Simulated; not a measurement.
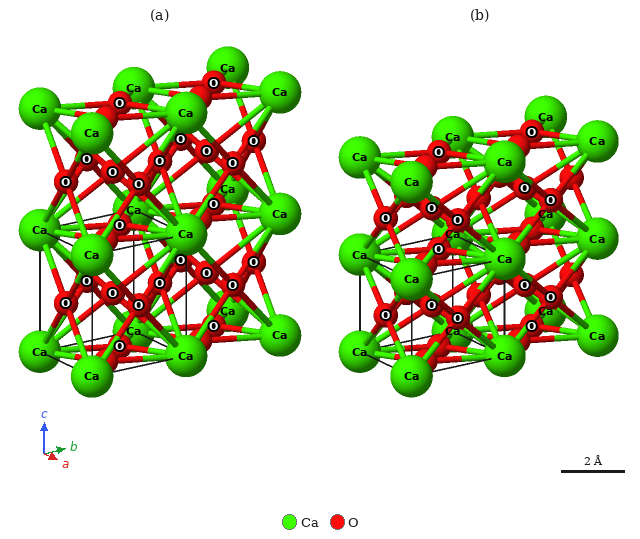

The structure of a crystal of CaO5 (a generated structure, set up in P6/mmm) (coarse preliminary run) before (left) and after (right) a relaxation, at one scale.

Style: ball-and-stick. Shown: the cell of the calculation, repeated 1 × 2 × 2 with one cell outlined, slightly off an axis.

The calculation used an electronic-structure code, DFT PBE, scalar-relativistic, plane waves, PAW.

Input
```yaml
crystal:
  lattice:
    - [4.72342486, 0.0, 0.0]
    - [-2.36171243, 4.09060592, 0.0]
    - [0.0, 0.0, 3.93942194]
  atoms:
    - { symbol: Ca, position: [0.0, 0.0, 0.0] }
    - { symbol: O, position: [0.33333333, 0.66666667, 0.0] }
    - { symbol: O, position: [0.66666667, 0.33333333, 0.0] }
    - { symbol: O, position: [0.5, 0.0, 0.5] }
    - { symbol: O, position: [0.5, 0.5, 0.5] }
    - { symbol: O, position: [0.0, 0.5, 0.5] }
basis:
  ecutwfc: 420
kpoints:
  mp_grid: { grid: [6, 6, 4] }
hamiltonian:
  xc: pbe
scf:
  occupations: { method: gaussian, width: 0.1 }
  lower_state_search: "off"
output:
  forces: true
  stress: true
  eigenvalues: true
relax:
  adjacent_minimum: "off"
  f_tol: 0.04
  max_steps: 70
  cell: { stress_tol: 0.4 }
```

Launched with:
```bash
dft run input.yaml --threads 1 --pin off --max-ram 2048MiB --backend cpu --events-out ev --progress --plain --runs-dir out
```

Summarise the run.

Answer. The atoms keep their places relative to the cell (all moves are under 0.005 Å). The drawn cell changes as follows: a = b 4.723 → 4.672 Å (−1.1 %), c 3.939 → 3.148 Å (−20.1 %); the volume changes by −21.8 %. Near-neighbour distances that change, for instance: Ca1–Ca1 3.939 → 3.148 Å, Ca1–O4 3.075 → 2.817 Å, Ca1–O2 2.727 → 2.698 Å. The space group stays P6/mmm (No. 191). The energy falls by 234 meV per atom in 6 accepted moves (8 points after the start). All forces vanish by symmetry, so only the cell relaxes. Pressure: −16.22 GPa at the start and −0.04 GPa at the end. The SCF was repeated twice at an unchanged geometry on a basis and grid sized afresh for the cell, which shifted the energy by 4.0 meV per atom at most. The run took 22 s on 1 thread of Intel(R) Xeon(R) Platinum 8259CL CPU @ 2.50GHz (Skylake/Cascade Lake), on a shared host, peak memory 0.4 GiB.

Limits of the set-up: the k-point mesh may be coarse for a cell with partly filled bands.
